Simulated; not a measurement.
Given this structure, coordinates from a relaxation with DFT, revPBE, plane waves (420 eV) with PAW, scalar-relativistic; the starting structure was generated, so it need not be a known form of this composition, written in its standard cell:

```
Hg
1.0
     8.71477    0.00000    0.00000
    -4.35739    7.54721    0.00000
     0.00000    0.00000    5.33319
Hg
3
Direct
  0.00000 0.00000 0.00000
  0.33333 0.66667 0.50000
  0.66667 0.33333 0.50000
```

What does the kinematic electron diffraction pattern along [001] look like at 100 kV (B = 1 Å²)?

The spots form a hexagonal net with both shortest vectors at d = 4.36 Å, 60.0° apart. They are 2 -1 0 and 1 1 0. The pattern has symmetry 6mm. Reflections such as 1 -1 0, 1 0 0, 0 1 0 are allowed by the space group alone, but for these atoms absent or too weak to see.

Strongest reflections with d > 1.34 Å, one of each family (|F|² from tabulated Gaussian fits of the electron scattering factors, times a small damping for the curvature of the Ewald sphere):

| hkl | d (Å) | I (strongest = 100) |
| --- | --- | --- |
| 2 -1 0 | 4.357 | 100 |
| 3 0 0 | 2.516 | 58 |
| 4 -2 0 | 2.179 | 46 |
| 5 -1 0 | 1.647 | 28 |
| 6 -3 0 | 1.452 | 21 |

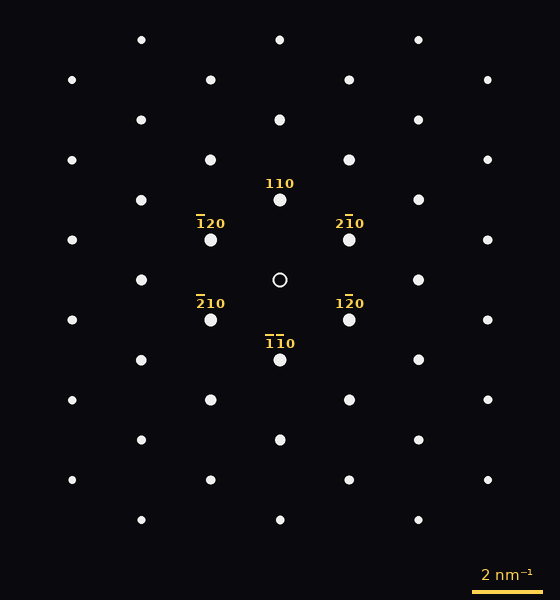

Calculated pattern, seen from the source side with [001] pointing towards the source.

Time and hardware: the revPBE relaxation behind this (3 atoms in its input) took 3 min on 2 threads of Arm Neoverse V2. The host was shared, and the program was a development build.
